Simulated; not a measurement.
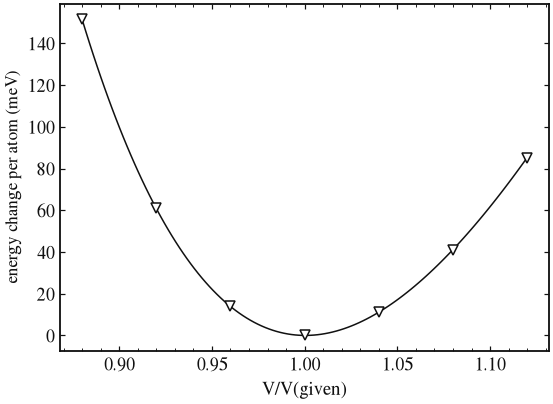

The plot gives the computed energy change per atom against V/V(given).

Calculation: plane-wave DFT, scalar-relativistic PAW made under PBE with cores redone for the functional, no dispersion; the given relaxed cell is scaled uniformly, energy at zero smearing counts from the unscaled cell, pressure at the given Fermi-Dirac smearing is positive in compression. Level: PBE, no spin polarisation.

Question: For which of these solids was it computed?
A. Hf, Pm-3m (No. 221), 24.8 Å³/atom
B. Yb, P6/mmm (No. 191), 35.3 Å³/atom
C. Au, P6_3/mmc (No. 194), 18.0 Å³/atom

Answer: C, Au: energy change per atom from 0 meV to 151 meV, V0 17.99 Å³/atom, B0 138 GPa. The others give: Hf, energy change per atom from 0.00 meV to 92.11 meV, V0 24.74 Å³/atom, B0 72.7 GPa; Yb, energy change per atom from 0.00 meV to 31.33 meV, V0 35.04 Å³/atom, B0 18.2 GPa.

Cost: 21 timed runs behind this (PBE equation of state) took 7 to 39 s of wall time each (median 16 s), on one thread (processor not recorded). The program was a development build.
